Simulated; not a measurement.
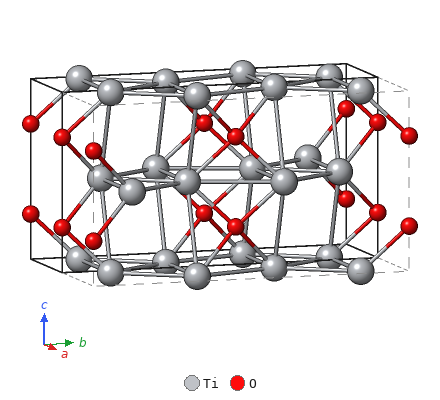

The structure; the drawing may span several cells.

Given this structure, the geometry relaxed with DFT PBE, scalar-relativistic, plane waves, PAW; the starting structure was generated, so it need not be a known form of this composition, written in its standard cell:

```xyz
12
Lattice="3.0156 0.0000 0.0000 0.0000 10.0516 0.0000 0.0000 0.0000 5.5100" Properties=species:S:1:pos:R:3 pbc="T T T"
Ti    0.4791    1.3853    0.0000
Ti    1.0287    3.6405    2.7550
Ti    1.9869    3.6405    0.0000
Ti    2.5366    1.3853    2.7550
O     0.0000    0.0000    1.3775
O     0.0000    0.0000    4.1325
Ti    1.9869    6.4111    2.7550
Ti    2.5366    8.6663    0.0000
Ti    0.4791    8.6663    2.7550
Ti    1.0287    6.4111    0.0000
O     1.5078    5.0258    4.1325
O     1.5078    5.0258    1.3775
```

### What does the kinematic electron diffraction pattern along [210] look like at 100 kV (B = 0.8 Å²)?

The spots form a centred rectangular net whose two shortest vectors correspond to d = 2.75 Å and 2.34 Å, 64.9° apart. They are 0 0 2 and 1 -2 1. The pattern has symmetry 2mm. The lattice centring (I) removes all reflections that break h + k + l = 2n.

Strongest reflections with d > 0.80 Å, one of each family (|F|² from tabulated Gaussian fits of the electron scattering factors, times a small damping for the curvature of the Ewald sphere):

```json
{"hkl": "0 0 2", "d (Å)": "2.755", "I (strongest = 100)": "100"}
{"hkl": "1 -2 1", "d (Å)": "2.341", "I (strongest = 100)": "75"}
{"hkl": "0 0 4", "d (Å)": "1.377", "I (strongest = 100)": "45"}
{"hkl": "1 -2 3", "d (Å)": "1.497", "I (strongest = 100)": "26"}
{"hkl": "2 -4 0", "d (Å)": "1.293", "I (strongest = 100)": "9"}
{"hkl": "1 -2 5", "d (Å)": "1.014", "I (strongest = 100)": "8"}
```

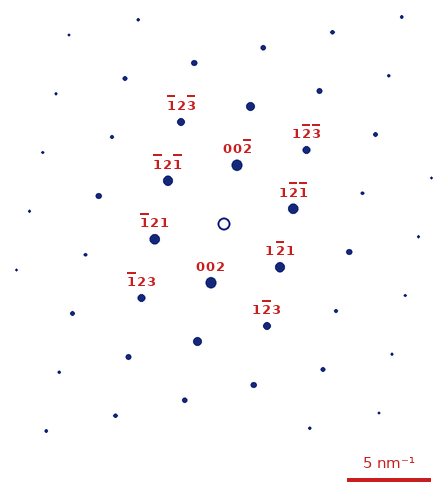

Calculated pattern, seen from the source side with [210] pointing towards the source.

Cost: the PBE cell relaxation behind this (6 atoms in its input) took 5 min on one thread (processor not recorded). The program was a development build.
